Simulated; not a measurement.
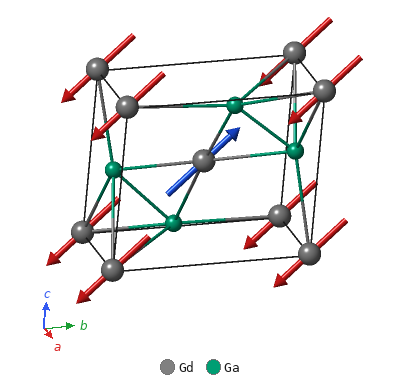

The figure gives a ball-and-stick picture of the atoms, viewed slightly off an axis. The edges of the cell (the run's own, in a reduced setting) are marked. Arrows are the site magnetic moments above 0.25 μB; longer means larger, in their computed directions (spin part only); red points roughly along the largest moment (counted as +), blue roughly against it and purple across it.

This is the state reached for GdGa₂. Theory: DFT, PAW plane waves, LDA, spin-orbit. Numerical settings: a 420 eV plane-wave basis, k-points about 0.35 Å⁻¹ apart, Fermi-Dirac smearing of 0.05 eV, spinor wavefunctions.

Question: What do the arrows say about the order?

Answer: Antiferromagnetic (within this cell). Site moments: 1 Gd +6.6 μB and 1 Gd −6.6 μB. The net spin moment of the whole cell is 0.0 μB.

Shown is a known structure type with the cell strained and the atoms shaken on purpose, as it stood before any relaxation. It was run through an electronic-structure code as a DFT input.

At this level of theory the cell isn't at rest (force components up to 2.2 eV/Å), so its distances can differ from those at equilibrium, the more so the softer the solid, and its magnetic state may change on relaxation.

Cost: the run behind this (6 atoms in its input) took 8.7 min on 2 threads (processor not recorded). The program was a development build.
